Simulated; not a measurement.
Input file:

```
crystal:
  lattice:
    - [3.027129443, 0.0, 0.0]
    - [0.0, 4.2645864555, 0.0]
    - [0.0, 0.0, 6.0434577789]
  atoms:
    - { symbol: Mg, position: [0.5, 0.0, 0.5] }
    - { symbol: Mg, position: [0.0, 0.5, 0.2500572276] }
    - { symbol: Mg, position: [0.0, 0.5, 0.7499427724] }
    - { symbol: Zn, position: [0.5, 0.0, 0.0] }
    - { symbol: O, position: [0.5, 0.5, 0.5] }
    - { symbol: O, position: [0.5, 0.5, 0.0] }
    - { symbol: O, position: [0.0, 0.0, 0.743896985] }
    - { symbol: O, position: [0.0, 0.0, 0.256103015] }
basis:
  ecutwfc: 420
kpoints:
  mp_grid: { grid: [8, 6, 4] }
hamiltonian:
  xc: pbe
scf:
  occupations: { method: gaussian, width: 0.02 }
output:
  forces: true
  stress: true
  eigenvalues: true
  write_density: true
  write_potential: true
  elf: true
  volumetric_format: npy
relax:
  adjacent_minimum: "off"
  f_tol: 0.01
  max_steps: 80
  cell: { stress_tol: 0.05 }
```

Launched as:

```sh
dft run input.yaml --threads 1 --pin off --max-ram 2560MiB --backend cpu --events-out ev --progress --plain --runs-dir out
```

Below, planes, directions and counts refer to the conventional cell (a = 3.03 Å, b = 4.27 Å, c = 6.04 Å, α = 90.00°, β = 90.00°, γ = 90.00°).

The fields are those of the relaxed geometry.

Space group Pmmm; a cell that goes back to a database of computed crystals (as listed there, or changed since), not necessarily the ambient phase; a generated structure, not necessarily the stable one.

Method: DFT PBE, scalar-relativistic, plane waves, PAW.

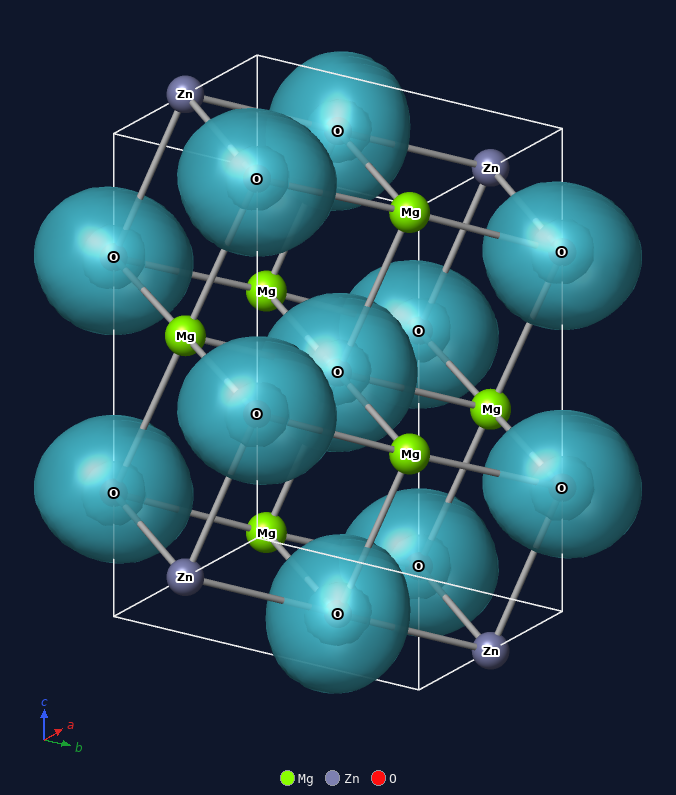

Mg$_{3}$ZnO$_{4}$. Isosurface of the electron localisation function at 0.7 (cyan), seen at an oblique angle. Core shells and regions of very low density are left out. Sticks mark near contacts.

In a PAW calculation such maps are meaningful between the atoms, not at the nuclei.

**Identify the bonds, lone pairs and shells in this picture.**

The ELF exceeds this value in four regions wrapped around O (the valence shell of each), counted in one cell of 8 atoms. Regions shared between cells count once. Profiles from the grid: Mg–O (2.11 Å): the ELF peaks at about 0.85 in the valence shell of O, 0.6 Å from its nucleus, and is about 0.30 at the midpoint: an ionic contact with no shared pair. Zn–O (2.14 Å): the ELF peaks at about 0.80 in the valence shell of O, 0.6 Å from its nucleus, and is about 0.20 at the midpoint: no shared electron pair shows on this line.

**Metal or insulator at this level of theory?**

It is gapped, with a Kohn–Sham gap of 2.8 eV at the computed k-points (the band edges may lie off the mesh, which would make the gap smaller).

Timing: a run of the PBE cell relaxation behind this (8 atoms in its input) took 56 s on one thread of Intel Xeon at 2.7 GHz, with a peak memory of 0.48 GiB. The host was shared, and the program was a development build.
